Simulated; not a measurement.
## Electronic structure of MoSe in real space

```
Mo Se
1.0
     4.13940    0.00000    0.00000
    -2.06970    3.58483    0.00000
     0.00000    0.00000    5.13392
Mo Se
2 2
Direct
  0.00000 0.00000 0.00000
  0.00000 0.00000 0.50000
  0.33333 0.66667 0.25000
  0.66667 0.33333 0.75000
```

Space group P6₃/mmc; started from the NiAs prototype, which need not be the ambient phase; changed on purpose from its base cell (volume × 1.040); computed pressure about −5 GPa in this cell; spin-polarised.

These are results of an electronic-structure code, DFT PBE, scalar-relativistic, plane waves, PAW, not measurements.

In a PAW calculation such maps are meaningful between the atoms, not at the nuclei.

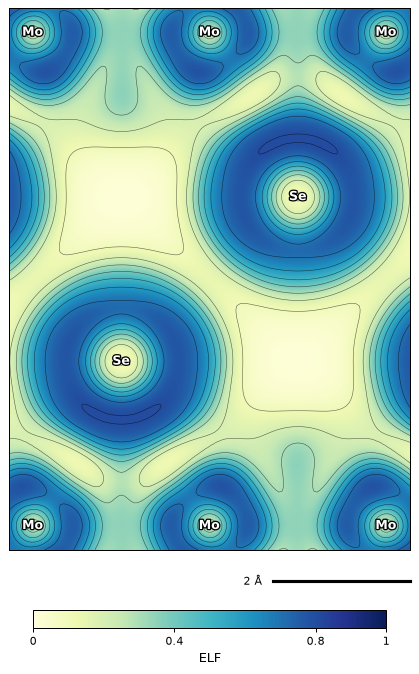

Figure 1. ELF on the (110) plane of the conventional cell.

### What does the map show?

Atoms in the plane: Mo and Se. Mo–Mo (2.57 Å): the ELF is about 0.35 at the midpoint. Mo–Se (2.71 Å): the ELF is about 0.35 at the midpoint. The features right at Mo lie inside the PAW spheres, where the map follows smoothed inner orbitals and isn't to be read closely.

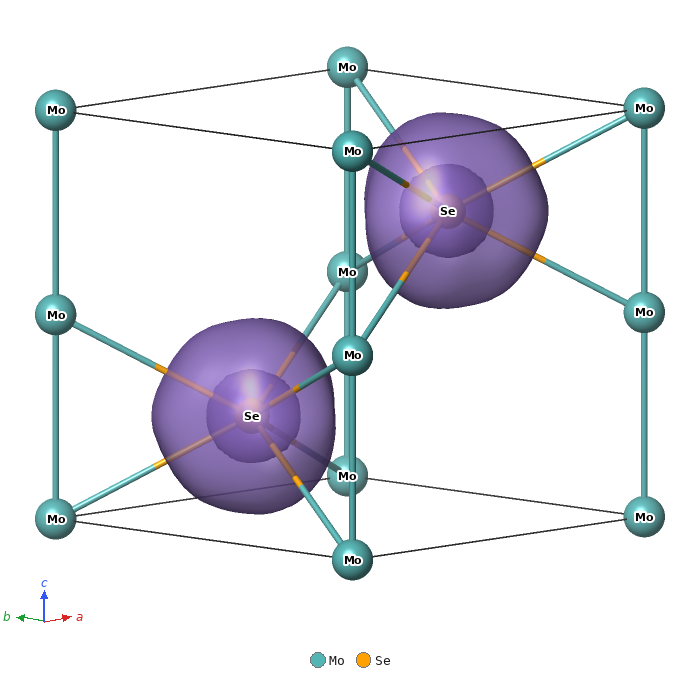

Figure 2. Isosurface of the ELF at 0.65 (purple), seen at an oblique angle. Only the valence region is drawn (cores and ρ < 0.01 e/Å³ removed). Sticks mark near contacts.

### Where are the electrons localised?

At this value the surface marks out two regions wrapped around Se (the valence shell of each), counted in one cell of 4 atoms. Regions shared between cells count once.

### Does the calculation make it a metal, or give it a gap?

It has no gap at the Fermi level in this calculation; for some compounds with open d or f shells that is a failure of the functional, or of the magnetic order tried, and not a property.

The PBE fixed-volume relaxation behind this (4 atoms in its input) needed 41 s (wall time) on 2 threads of Arm Neoverse V2, with a peak memory of 0.53 GiB. Command: `dft run input.yaml --threads 2 --pin off --max-ram 2662MiB --backend cpu --events-out ev --progress --plain --runs-dir out`. The host was shared, so the time is rough. The program was a development build.
